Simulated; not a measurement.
## Single-point calculation of PbO2 (part 2 of 2)

The same run, continued: PbO2 (6 atoms in the cell); DFT, r2SCAN with spin-orbit coupling, plane waves, PAW; cutoff 500 eV, 6×6×8 k-mesh, Fermi–Dirac smearing of 0.02 eV. The structure was built on a prototype by a generator. The geometry comes from this level: r2SCAN (a point of a series of strains). It belongs to a series of runs on one base structure; here: hydrostatic strain -2.0%.

Geometry of the input (Å; fractional positions):
```
4.8842  0.0000  0.0000
0.0000  4.8842  0.0000
0.0000  0.0000  3.3395
Pb 0.0000  0.0000  0.0000
Pb 0.5000  0.5000  0.5000
O  0.3061  0.3061  0.0000
O  0.1939  0.8061  0.5000
O  0.8061  0.1939  0.5000
O  0.6939  0.6939  0.0000
```

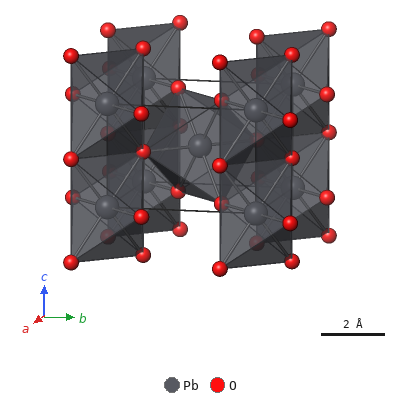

*The structure (polyhedral view of the cell of the calculation, seen slightly off an axis; polyhedra are completed across the faces of the cell). An atom can appear more than once, as a periodic image.*

### Log, continued
```
  k-point 0: bands = ["-11.1583", "-11.1583", "-11.0204", "-11.0204", "-9.3366", "-9.3366", "-9.2438", "-9.2438", "-8.7106", "-8.7106", "-8.6065", "-8.6065", "-8.4918", "-8.4918", "-7.5747", "-7.5747", "-6.3758", "-6.3758", "-6.2586", "-6.2586", "-5.9137", "-5.9137", "-5.8782", "-5.8782", "-5.8579", "-5.8579", "-4.1901", "-4.1901", "0.2391", "0.2391", "4.6670", "4.6670", "4.7804", "4.7804", "5.0418", "5.0418", "6.0926", "6.0926", "6.6037", "6.6037", "7.3368", "7.3368", "7.6889", "7.6889", "7.7163", "7.7163", "7.8951", "7.8951", "7.9770", "7.9770", "8.2785", "8.2785", "8.4132", "8.4132", "13.8779", "13.8779", "14.6869", "14.6869", "15.3285", "15.3285", "18.8049", "18.8049"]
  k-point 1: bands = ["-11.0373", "-11.0373", "-10.9354", "-10.9354", "-9.6644", "-9.6644", "-9.6035", "-9.6035", "-8.6324", "-8.6324", "-8.3450", "-8.3450", "-8.2663", "-8.2663", "-7.5853", "-7.5853", "-6.2951", "-6.2951", "-6.0769", "-6.0769", "-5.8882", "-5.8882", "-5.8698", "-5.8698", "-5.7726", "-5.7726", "-4.3123", "-4.3123", "0.1471", "0.1471", "4.7508", "4.7508", "4.8045", "4.8045", "5.1697", "5.1697", "5.3131", "5.3131", "6.1577", "6.1577", "7.1945", "7.1945", "7.3292", "7.3292", "7.4387", "7.4387", "7.8529", "7.8529", "7.8577", "7.8577", "8.2985", "8.2985", "9.3770", "9.3770", "14.0062", "14.0062", "15.2824", "15.2824", "15.9287", "15.9287", "17.9785", "17.9785"]
  k-point 2: bands = ["-10.7315", "-10.7315", "-10.7164", "-10.7164", "-10.1269", "-10.1269", "-10.0880", "-10.0880", "-8.5744", "-8.5744", "-8.0465", "-8.0465", "-7.9507", "-7.9507", "-7.6349", "-7.6349", "-6.1854", "-6.1854", "-5.8780", "-5.8780", "-5.8669", "-5.8669", "-5.5847", "-5.5847", "-5.4043", "-5.4043", "-4.6749", "-4.6749", "0.0413", "0.0413", "3.5485", "3.5485", "4.8805", "4.8805", "5.0591", "5.0591", "5.4775", "5.4775", "6.3487", "6.3487", "6.3946", "6.3946", "6.4291", "6.4291", "6.8843", "6.8843", "7.7536", "7.7536", "7.7846", "7.7846", "7.9846", "7.9846", "10.9974", "10.9974", "14.1346", "14.1346", "16.5734", "16.5734", "17.0606", "17.0606", "17.6864", "17.6864"]
  k-point 49: bands = ["-10.5961", "-10.5961", "-10.5961", "-10.5961", "-10.2789", "-10.2789", "-10.2789", "-10.2789", "-8.1169", "-8.1169", "-8.1169", "-8.1169", "-7.6971", "-7.6971", "-7.6971", "-7.6971", "-5.8264", "-5.8264", "-5.8264", "-5.8264", "-5.6962", "-5.6962", "-5.6962", "-5.6962", "-4.8002", "-4.8002", "-4.8002", "-4.8002", "0.3325", "0.3325", "0.3325", "0.3325", "4.1545", "4.1545", "4.1545", "4.1545", "6.3932", "6.3932", "6.3932", "6.3932", "6.7684", "6.7684", "6.7684", "6.7684", "7.6316", "7.6316", "7.6316", "7.6316", "7.7458", "7.7458", "7.7458", "7.7458", "12.2070", "12.2070", "12.2070", "12.2070", "17.5420", "17.5420", "17.5420", "17.5420", "19.2239", "19.2239"]
```

### File rho_z.tsv
```
# z_ang	rho[e/angstrom^3]	m_x[e/angstrom^3]	m_y[e/angstrom^3]	m_z[e/angstrom^3]	m_norm[e/angstrom^3]
# format = dft-planar-average/11
# lattice	4.884169159	0.000000000	0.000000000
# lattice	0.000000000	4.884169159	0.000000000
# lattice	0.000000000	0.000000000	3.339469857
# sites	6
# site	82	0.000000000	0.000000000	0.000000000
# site	82	2.442084580	2.442084580	1.669734929
# site	8	1.494852718	1.494852718	0.000000000
# site	8	0.947231862	3.936937298	1.669734929
# site	8	3.936937298	0.947231862	1.669734929
# site	8	3.389316442	3.389316442	0.000000000
0.000000	1.064136e0	0.000000e0	0.000000e0	0.000000e0	0.000000e0
0.133579	1.003309e0	0.000000e0	0.000000e0	0.000000e0	0.000000e0
0.267158	8.449524e-1	0.000000e0	0.000000e0	0.000000e0	0.000000e0
0.400736	6.470894e-1	0.000000e0	0.000000e0	0.000000e0	0.000000e0
0.534315	4.706960e-1	0.000000e0	0.000000e0	0.000000e0	0.000000e0
0.667894	3.532108e-1	0.000000e0	0.000000e0	0.000000e0	0.000000e0
0.801473	3.030585e-1	0.000000e0	0.000000e0	0.000000e0	0.000000e0
0.935052	3.197595e-1	0.000000e0	0.000000e0	0.000000e0	0.000000e0
1.068630	4.035755e-1	0.000000e0	0.000000e0	0.000000e0	0.000000e0
1.202209	5.530851e-1	0.000000e0	0.000000e0	0.000000e0	0.000000e0
1.335788	7.468579e-1	0.000000e0	0.000000e0	0.000000e0	0.000000e0
1.469367	9.331439e-1	0.000000e0	0.000000e0	0.000000e0	0.000000e0
1.602946	1.048522e0	0.000000e0	0.000000e0	0.000000e0	0.000000e0
1.736524	1.048522e0	0.000000e0	0.000000e0	0.000000e0	0.000000e0
1.870103	9.331439e-1	0.000000e0	0.000000e0	0.000000e0	0.000000e0
2.003682	7.468579e-1	0.000000e0	0.000000e0	0.000000e0	0.000000e0
2.137261	5.530851e-1	0.000000e0	0.000000e0	0.000000e0	0.000000e0
2.270840	4.035755e-1	0.000000e0	0.000000e0	0.000000e0	0.000000e0
2.404418	3.197595e-1	0.000000e0	0.000000e0	0.000000e0	0.000000e0
2.537997	3.030585e-1	0.000000e0	0.000000e0	0.000000e0	0.000000e0
2.671576	3.532108e-1	0.000000e0	0.000000e0	0.000000e0	0.000000e0
2.805155	4.706960e-1	0.000000e0	0.000000e0	0.000000e0	0.000000e0
2.938733	6.470894e-1	0.000000e0	0.000000e0	0.000000e0	0.000000e0
3.072312	8.449524e-1	0.000000e0	0.000000e0	0.000000e0	0.000000e0
3.205891	1.003309e0	0.000000e0	0.000000e0	0.000000e0	0.000000e0
```

### File v_z.tsv
```
# z_ang	v_es[eV]	v_tot[eV]	b_x[eV]	b_y[eV]	b_z[eV]
# format = dft-planar-average/11
# xc	r2scan
# density_cutoff_ev	2000
# datasets	Pb=:simpson_from_first_knot:soft:shift=0	O=:simpson_from_first_knot:soft:shift=0
# lattice	4.884169159	0.000000000	0.000000000
# lattice	0.000000000	4.884169159	0.000000000
# lattice	0.000000000	0.000000000	3.339469857
# sites	6
# site	82	0.000000000	0.000000000	0.000000000
# site	82	2.442084580	2.442084580	1.669734929
# site	8	1.494852718	1.494852718	0.000000000
# site	8	0.947231862	3.936937298	1.669734929
# site	8	3.936937298	0.947231862	1.669734929
# site	8	3.389316442	3.389316442	0.000000000
0.000000	2.415427e0	-1.040774e1	0.000000e0	0.000000e0	0.000000e0
0.133579	2.708602e0	-1.000681e1	0.000000e0	0.000000e0	0.000000e0
0.267158	3.529688e0	-8.843204e0	0.000000e0	0.000000e0	0.000000e0
0.400736	4.766766e0	-6.926632e0	0.000000e0	0.000000e0	0.000000e0
0.534315	6.317502e0	-4.560042e0	0.000000e0	0.000000e0	0.000000e0
0.667894	7.765836e0	-2.470419e0	0.000000e0	0.000000e0	0.000000e0
0.801473	8.319023e0	-1.604231e0	0.000000e0	0.000000e0	0.000000e0
0.935052	8.159428e0	-1.871396e0	0.000000e0	0.000000e0	0.000000e0
1.068630	7.117860e0	-3.406047e0	0.000000e0	0.000000e0	0.000000e0
1.202209	5.507765e0	-5.770575e0	0.000000e0	0.000000e0	0.000000e0
1.335788	4.105820e0	-7.967251e0	0.000000e0	0.000000e0	0.000000e0
1.469367	3.058291e0	-9.522607e0	0.000000e0	0.000000e0	0.000000e0
1.602946	2.490439e0	-1.030501e1	0.000000e0	0.000000e0	0.000000e0
1.736524	2.490439e0	-1.030501e1	0.000000e0	0.000000e0	0.000000e0
1.870103	3.058291e0	-9.522607e0	0.000000e0	0.000000e0	0.000000e0
2.003682	4.105820e0	-7.967251e0	0.000000e0	0.000000e0	0.000000e0
2.137261	5.507765e0	-5.770575e0	0.000000e0	0.000000e0	0.000000e0
2.270840	7.117860e0	-3.406047e0	0.000000e0	0.000000e0	0.000000e0
2.404418	8.159428e0	-1.871396e0	0.000000e0	0.000000e0	0.000000e0
2.537997	8.319023e0	-1.604231e0	0.000000e0	0.000000e0	0.000000e0
2.671576	7.765836e0	-2.470419e0	0.000000e0	0.000000e0	0.000000e0
2.805155	6.317502e0	-4.560042e0	0.000000e0	0.000000e0	0.000000e0
2.938733	4.766766e0	-6.926632e0	0.000000e0	0.000000e0	0.000000e0
3.072312	3.529688e0	-8.843204e0	0.000000e0	0.000000e0	0.000000e0
3.205891	2.708602e0	-1.000681e1	0.000000e0	0.000000e0	0.000000e0
```

### Summary

| quantity | value |
| --- | --- |
| outcome | converged |
| space group (tolerance 0.01 Å) | P4₂/mnm (136) |
| electrons treated | 52 |
| free energy | −26043.9361 eV |
| Fermi energy | 8.425 eV |
| band gap | 0.02 eV |
| net moment of the cell | 0.00 μB |
| integrated absolute moment | 0.00 μB |
| pressure | 9.99 GPa |
| largest force (length of the vector) | 0.011 eV/Å |
| hardware | 1 × NVIDIA H100 80GB HBM3, 2 threads of AMD EPYC (Zen 3), 1656 GiB of memory available, shared host |
| wall time | 9.2 s (CPU time 12 s) |
| peak memory | 1.5 GiB |

### Notes

The cell is under a pressure of 10.0 GPa at this level, so it is not at its volume of zero pressure.
